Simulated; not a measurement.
The compound is Ga₂Se₃ (space group Cc, No. 9), taken as the geometry relaxed with DFT, PAW plane waves, pbe; the starting structure was generated, so it need not be a known form of this composition.

```cif
data_structure
_symmetry_space_group_name_H-M 'P 1'
_symmetry_Int_Tables_number 1
_cell_length_a 11.9593
_cell_length_b 6.8535
_cell_length_c 7.4840
_cell_angle_alpha 90.000
_cell_angle_beta 120.749
_cell_angle_gamma 90.000
_cell_volume 527.18
loop_
_atom_site_label
_atom_site_type_symbol
_atom_site_fract_x
_atom_site_fract_y
_atom_site_fract_z
_atom_site_occupancy
Ga1 Ga 0.96009 0.40431 0.87395 1
Ga2 Ga 0.96009 0.59569 0.37395 1
Ga3 Ga 0.79932 0.93632 0.88345 1
Ga4 Ga 0.79932 0.06368 0.38345 1
Se1 Se 0.50502 0.58942 0.02385 1
Se2 Se 0.50502 0.41058 0.52385 1
Se3 Se 0.66154 0.90001 0.49776 1
Se4 Se 0.66154 0.09999 0.99776 1
Se5 Se 0.82474 0.58486 0.98818 1
Se6 Se 0.82474 0.41514 0.48818 1
Ga5 Ga 0.46009 0.90431 0.87395 1
Ga6 Ga 0.46009 0.09569 0.37395 1
Ga7 Ga 0.29932 0.43632 0.88345 1
Ga8 Ga 0.29932 0.56368 0.38345 1
Se7 Se 0.00502 0.08942 0.02385 1
Se8 Se 0.00502 0.91058 0.52385 1
Se9 Se 0.16154 0.40001 0.49776 1
Se10 Se 0.16154 0.59999 0.99776 1
Se11 Se 0.32474 0.08486 0.98818 1
Se12 Se 0.32474 0.91514 0.48818 1
```

Describe how the polyhedra about Ga are linked (bonds: Ga–Se below 2.8 Å).

Ga: GaSe4 tetrahedron, sharing corners with seven neighbours.

They form a three-dimensional framework of corner-sharing tetrahedra.

Centre to centre across a shared corner: 3.76 to 4.14 Å.

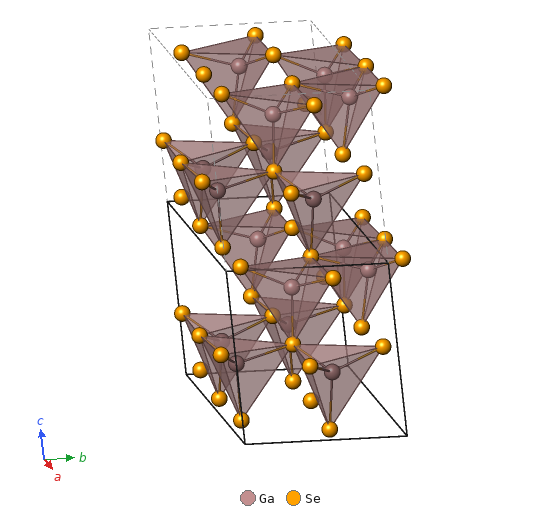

Polyhedra are drawn about Ga (bonds: Ga–Se below 2.8 Å); other atoms are plain spheres.

Run time: the run behind this (10 atoms in its input) took 3.3 min (wall time) on 2 threads of Arm Neoverse V2, with a peak memory of 0.88 GiB. Command: `dft run input.yaml --threads 2 --pin off --max-ram 3584MiB --backend cpu --events-out ev --progress --plain --runs-dir out`. The host was shared, and the program was a development build.
